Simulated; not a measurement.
Structure (in its standard cell), coordinates from a relaxation with DFT, RPBE, plane waves (420 eV) with PAW, scalar-relativistic; the starting structure was generated, so it need not be a known form of this composition:

```yaml
crystal:
  lattice:
    - [4.05534, 0.00000, 0.00000]
    - [0.00000, 4.05534, 0.00000]
    - [0.00000, 0.00000, 4.05534]
  atoms:
    - { symbol: W, position: [0.00000, 0.00000, 0.00000] }
    - { symbol: W, position: [0.00000, 0.50000, 0.50000] }
    - { symbol: W, position: [0.50000, 0.00000, 0.50000] }
    - { symbol: W, position: [0.50000, 0.50000, 0.00000] }
```

**Predict the [111] zone-axis pattern (300 kV, kinematic, B = 0.8 Å²).**

The spots form a hexagonal net with both shortest vectors at d = 1.43 Å, 60.0° apart. They are -2 2 0 and -2 0 2. The pattern has symmetry 6mm. The lattice centring (F) removes all reflections that break h + k = 2n, h + l = 2n.

Strongest reflections with d > 0.80 Å, one of each family (|F|² from tabulated Gaussian fits of the electron scattering factors, times a small damping for the curvature of the Ewald sphere):

```csv
hkl,d (Å),I (strongest = 100)
2 0 -2,1.434,100
4 -2 -2,0.828,20
```

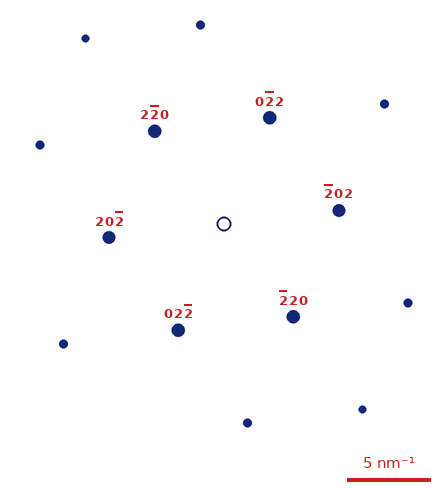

Calculated pattern, seen from the source side with [111] pointing towards the source.

Cost: the RPBE relaxation behind this took 3.5 s of wall time on 2 threads of Arm Neoverse V1. The command was `dft run input.yaml --threads 2 --pin off --max-ram 5120MiB --backend cpu --events-out ev --progress --plain --runs-dir out`. The host was shared with other jobs. The program was a development build.
